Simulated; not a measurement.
## Single-point calculation of RbYbO₂ (part 1 of 3)

RbYbO₂ (R-3m, 4 atoms in the cell), computed with DFT PBE+U, spin-orbit coupling, plane waves, PAW, Ueff = 6 eV on Yb f.

The run did not end well. It belongs to a series of runs on one base structure; here: spin-orbit coupling, moments along [1, 0, 0]. Figures and captions count atoms from 1; the log counts them from 0 in places.

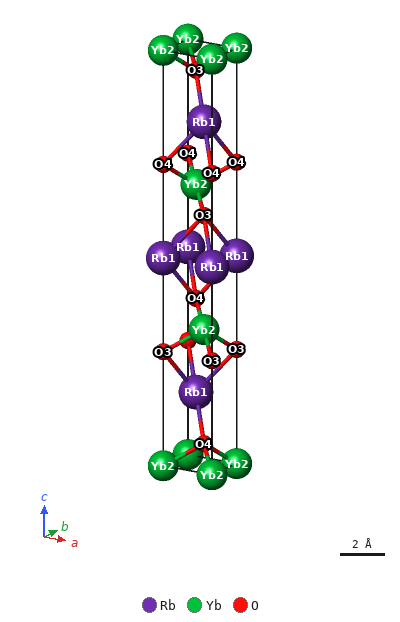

Figure 1. The structure as given in the input (ball-and-stick view of the cell 3 times as large as that of the calculation, set on its symmetry axes, seen slightly off an axis; atoms are numbered from 1 in the order of the input). An atom can appear more than once, as a periodic image.

The input
```yaml
crystal:
  lattice:
    - [1.7060429759, 0.9849843714, 6.4054801935]
    - [-1.7060429759, 0.9849843714, 6.4054801935]
    - [0.0, -1.9699687427, 6.4054801935]
  atoms:
    - { symbol: Rb, position: [0.5, 0.5, 0.5] }
    - { symbol: Yb, position: [0.0, 0.0, 0.0], spin: 1.05, spin_axis: [1.0, 0.0, 0.0] }
    - { symbol: O, position: [0.2746071033, 0.2746071033, 0.2746071033] }
    - { symbol: O, position: [0.7253928967, 0.7253928967, 0.7253928967] }
basis:
  ecutwfc: 420
  ecutrho_ratio: 4
kpoints:
  mp_grid: { grid: [8, 8, 8] }
hamiltonian:
  xc: pbe
  hubbard: { sites: [{ species: Yb, l: f, u_eff: 6.0 }] }
scf:
  occupations: { method: gaussian, width: 0.05 }
  lower_state_search: "off"
  convergence: { dr2_threshold: 1.0e-09 }
output:
  forces: true
  stress: true
  eigenvalues: true
  populations: true
  hubbard: { sites: [{ species: Yb, l: f }] }
magnetization:
  noncollinear: true
  spin_orbit: true
checkpoint:
  read: start.run
  write: ck
  compress: false
  write_wavefunctions: false
  write_every: 100000
```

Launched with:
```bash
dft run input.yaml --threads 4 --pin off --max-ram 9216MiB --backend cpu --events-out ev --progress --plain --runs-dir out
```

Output
```
Warning: output.stress: scf.convergence.dr2_threshold = 1e-9 eV is looser than the 4e-10 eV advised for a printed stress (1e-10 eV for each atom of the cell: 4). What an SCF threshold leaves in a stress goes as its square root, and in the free energy as the threshold itself, and one threshold admits the most on a small cell: of the crystals measured, under no hybrid functional and no lock of the moments, on runs that ended without the residual-converged pass, on stresses that held no estimate of that error, the worst erred by over 100 MPa in a component at 1e-7 eV an atom and by under 5 at 1e-10. Set scf.convergence.dr2_threshold to 4e-10 eV or tighter. The threshold is an SCF's pass mark: one that does not reach it within its budget of iterations ends unconverged, or closes short of it on a stop that the run arms, and scf.convergence.dr2_threshold's page says what that costs each kind of run
Warning: checkpoint.read: spin treatment differs: saved collinear, current noncollinear; the saved charge density seeds this run and the saved magnetisation is carried along the axis that this deck's starting moments share; the saved density holds an absolute magnetisation of 1.0e0 μB; saved orbitals are not carried; the saved PAW projector densities are carried along that axis; the saved DFT+U occupations are carried along that axis
basis.fft_grid_basis auto: the FFT boxes are laid along the combinations [[1, 0, -1], [0, 1, -1], [0, 0, 1]] of the cell's own vectors, 3.412, 3.412 and 6.702 Å long. The dense box has 24×24×45 points. Along the cell's own vectors, as sized, it would have 45×45×45, 3.52 times as many. basis.fft_grid_basis: typed keeps the cell's own vectors: state it where this run's energies or levels are differenced outside the engine with another run's, or held beside a run that keeps those vectors.
Rb: projections on atomic orbitals take those of the free atom [Ar 3d10] 4s2 4p6 5s1, of charge +0.00 (hamiltonian.pseudopotentials.projection_atoms); the dataset's partial waves leave at most 8.4e-9 of an orbital's norm unspanned inside its sphere
Yb: projections on atomic orbitals take those of the free atom [Kr 4d10] 4f14 5s2 5p6 5d0 6s2, of charge +0.00 (hamiltonian.pseudopotentials.projection_atoms); the dataset's partial waves leave at most 1.3e-4 of an orbital's norm unspanned inside its sphere
O: projections on atomic orbitals take those of the free atom [He] 2s2 2p4, of charge +0.00 (hamiltonian.pseudopotentials.projection_atoms); the dataset's partial waves leave at most 1.5e-11 of an orbital's norm unspanned inside its sphere
Engine: dft, x86_64-unknown-linux-gnu
Pseudopotentials: kind: paw_fr
Pseudopotential: Rb, paw_fr, valence charge 9, recommended cutoff 420 eV (normal), Rb.paw#standard-fr
Pseudopotential: Yb, paw_fr, valence charge 24, recommended cutoff 420 eV (normal), Yb.paw#standard-fr
Pseudopotential: O, paw_fr, valence charge 6, recommended cutoff 420 eV (normal), O.paw#standard-fr
Functional definition: PBE
  parameter kappa = 0.804
  parameter beta = 0.06672455060314922
  exchange = pbe_x(kappa = kappa, mu = beta*pi^2/3)
  correlation = pbe_c(beta = beta)
Crystal: 4 atoms, lattice volume = 64.584 Å³
Basis set: ecut = 420 eV, 1245 PW (Γ), FFT grids on a1−a3, a2−a3, a3, exchange–correlation on 48×48×90 points (8 copies of the dense FFT grid, shifted against one another)
Bands: 54, of which v1, the nominal top of the filled ones, is band 45 counted from 1 (44 counted from 0)
Symmetry: 4 space group operations
Magnetic group: BNS 12.58 (UNI 65), of the structure as read, at distance tolerance 4.0e-5 Å
k-points: 150 of 512
Projection manifold: j_resolved (fully-relativistic pseudo-atomic orbitals)
Non-local potential: Rb, projectors of the file, l = 0: 3, l = 1: 4, l = 2: 4
Non-local potential: Yb, projectors of the file, l = 0: 3, l = 1: 4, l = 2: 4, l = 3: 6
Non-local potential: O, projectors of the file, l = 0: 2, l = 1: 4, l = 2: 2
PAW form: soft (Blöchl's): semilocal exchange-correlation on the pseudo side does not see the compensation charge
PAW one-centre angular grid: Rb, 110 points (default); XC on 64 Gauss nodes
PAW one-centre angular grid: Yb, 590 points (default); XC on 64 Gauss nodes
PAW one-centre angular grid: O, 110 points (default); XC on 64 Gauss nodes
Initial density: read from a saved state, or passed on in memory by an earlier SCF of this step, an earlier step, the calling program or the single point that the run made first
Starting moments: Σ|m| = 1.05 μB on 1 of 4 sites; this step starts from the density that it was given
Initial wavefunctions: pseudopotential atomic-orbital guess
Functional: x = pbe(κ = 0.804, μ = 0.2195149727645171), c = pbe(β = 0.06672455060314922)
iter 1 solved again at ethr=1.84e-6 eV; its pass at ethr=3.10e-3 eV (dr2=8.28e-4 eV) is discarded
```
